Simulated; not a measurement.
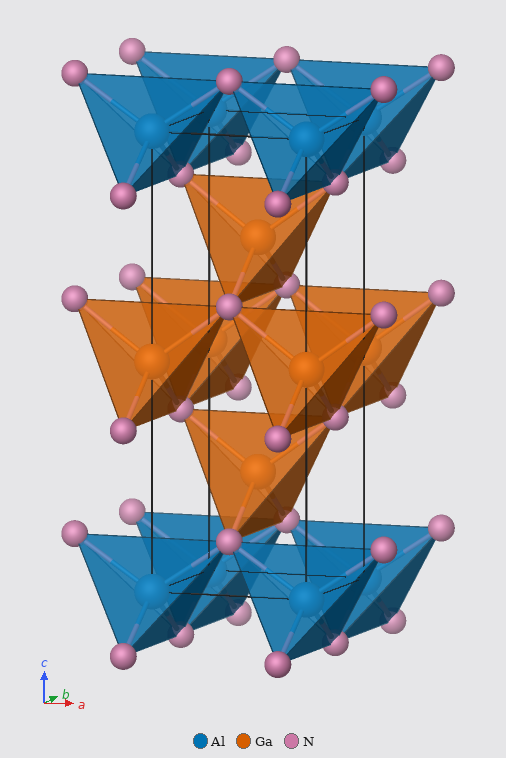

View slightly off an axis, drawn as a polyhedral model. The conventional unit cell is drawn as a box. Some atoms of the next cells are drawn as well. Cell: a = 3.19 Å, b = 3.19 Å, c = 9.01 Å, α = 90.00°, β = 90.00°, γ = 90.00°.

The structure was taken from a structure type filled with these elements by a generator (whether the compound takes this form wasn't checked). Earlier steps of the study may have refined or changed the cell and positions. The program was used for an electronic-structure calculation on it.

**Notes on the structure:**

The formula is AlGa$_{3}$N$_{4}$. Space group: P-4m2 (No. 115). Lattice: primitive tetragonal. The cell comprises 1 formula unit: 1 Al, 3 Ga, 4 N. The polyhedra are AlN4 tetrahedra and GaN4 tetrahedra; they share corners. The Al atoms are each bonded to four N in a tetrahedral arrangement at about 1.9 Å. About every Ga there are four N in a tetrahedral arrangement at about 2.0 Å. N takes two kinds of site: 2g with two Al and two Ga in a tetrahedral arrangement (about 1.9 Å to Al, 2.0 Å to Ga); 2g with four Ga in a tetrahedral arrangement at about 2.0 Å. The bonds build a three-dimensional framework.

The numbers come from an electronic-structure code, DFT PBE, scalar-relativistic, plane waves, PAW, using 420 eV cutoff, an 8×8×4 grid in reciprocal space, Gaussian smearing of 0.02 eV, no spin polarisation.

**Predict the gap.**

A semiconductor at this level, with a gap of 2.05 eV, direct.

**What does a Bader analysis give?**

Al +2.42 e; Ga +1.54 e; N -1.97 to -1.54 e.

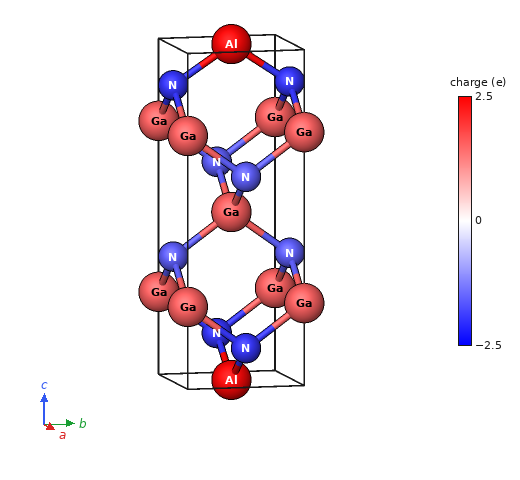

The atoms coloured by those charges. The run's cell of 8 atoms is drawn, so axes and origin can differ from the first picture.

**Is the structure in equilibrium?**

Yes. All forces vanish to within 0.01 eV/Å. The pressure is 0.0 GPa, close to zero.

Timing: the PBE single point behind this (8 atoms in its input) took 91 s on one thread of AMD EPYC 9B45 (Zen 5), with a peak memory of 0.66 GiB. Launch command: `dft run input.yaml --threads 1 --pin off --max-ram 2560MiB --backend cpu --events-out ev --progress --plain --runs-dir out`. The host was shared with other jobs. The program was a development build.
